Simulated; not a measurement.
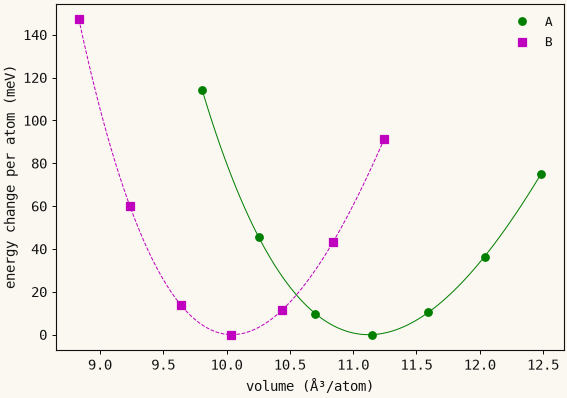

The figure compares two calculations of the energy against volume, each curve from its own zero. The first is for Ni, space group P6_3/mmc (No. 194).

The cell holds 4 atoms.

Computed with an electronic-structure code: plane-wave DFT, scalar-relativistic PAW made under PBE with cores redone for the functional, no dispersion; the given relaxed cell is scaled uniformly, energy at zero smearing counts from the unscaled cell, pressure at the given Fermi-Dirac smearing is positive in compression. Level: LDA, spin-polarised. The state reached is ferromagnetic.

| setting | value |
| --- | --- |
| wave cutoff | 420 eV |
| smearing width | 0.05 eV |
| k mesh | 17×17×5 |

In the second, the level changes from LDA to revPBE, each curve being scaled from that level's own relaxed cell. The second calculation uses k mesh 16×16×5.

Which of A and B is the second calculation, and what did the change do?

Answer. A. The equilibrium volume rises from 10.04 to 11.12 Å³/atom (+11 %) and the bulk modulus falls from 253 to 182 GPa (−28 %). As usual, the local density approximation binds more tightly than this gradient-corrected functional.

For both, limits of the calculation: search for a lower magnetic state is off.

V0 and the bulk modulus come from third-order Birch–Murnaghan fits.

Timing: 14 timed runs behind this (inputs of 4 atoms) needed 15 to 35 s of wall time each (median 24 s), on 2 threads of Arm Neoverse N1 or Arm Neoverse V2. Launch command of the longest: `dft run input.yaml --threads 2 --pin off --max-ram 5120MiB --backend cpu --events-out ev --progress --plain --runs-dir out`. The hosts were shared, and the program was a development build.
